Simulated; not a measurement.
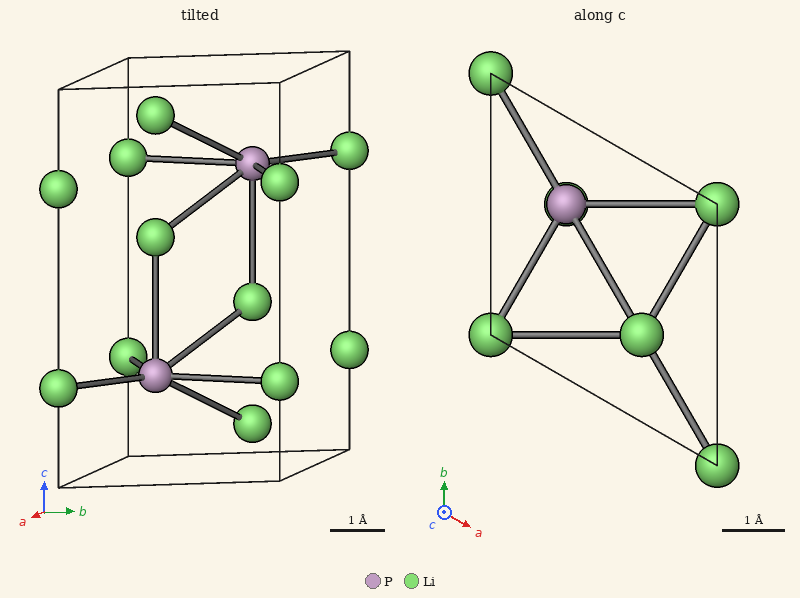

Drawn in the ball-and-stick manner and seen slightly off an axis and along the c axis. One conventional unit cell is outlined, and atoms on its boundary appear in each equivalent place. Cell: a = 4.27 Å, b = 4.27 Å, c = 7.60 Å, α = 90.00°, β = 90.00°, γ = 120.00°.

The picture shows a generated cell, made by putting these elements into a known structure type (the compound may or may not exist in this form); the geometry isn't optimised. It went into a calculation with the program.

Summary of the structure:

Answer. Its composition is Li$_{3}$P. It takes space group P6_3/mmc (No. 194) on a primitive hexagonal lattice. It has 8 atoms to the cell (6 Li, 2 P). P bonds to eleven Li at about 2.5 to 2.7 Å. The bonds build a three-dimensional framework.

Run with DFT, PAW plane waves, r2SCAN and these settings: an energy cutoff of 500 eV, k-points about 0.24 Å⁻¹ apart, Gaussian smearing of 0.055 eV, no spin polarisation.

Is it conducting or gapped at this level?

Answer. A semiconductor at this level, with a gap of 1.56 eV on the k-mesh.

What net charge does each kind of atom have (Bader)?

Answer. Li +0.86 e; P -2.57 e.

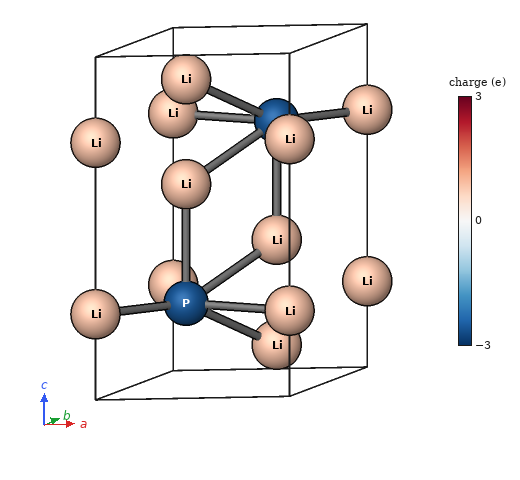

The atoms coloured by those charges. The run's cell of 8 atoms is drawn, so axes and origin can differ from the first picture.

Does this geometry sit at a stationary point of the energy?

Answer. No. The largest force is 0.55 eV/Å, on Li. The pressure is -1.0 GPa. The stress isn't hydrostatic: its largest component is 1.6 GPa in size.

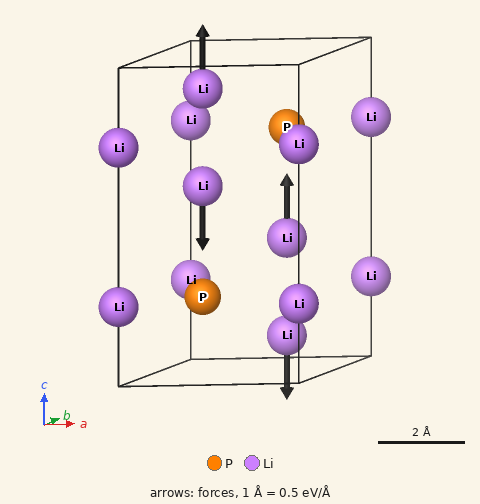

The forces as arrows. The run's cell of 8 atoms is drawn, so axes and origin can differ from the first picture.

The run behind this (8 atoms in its input) needed 1.7 min of wall time on one thread (processor not recorded). The program was a development build.
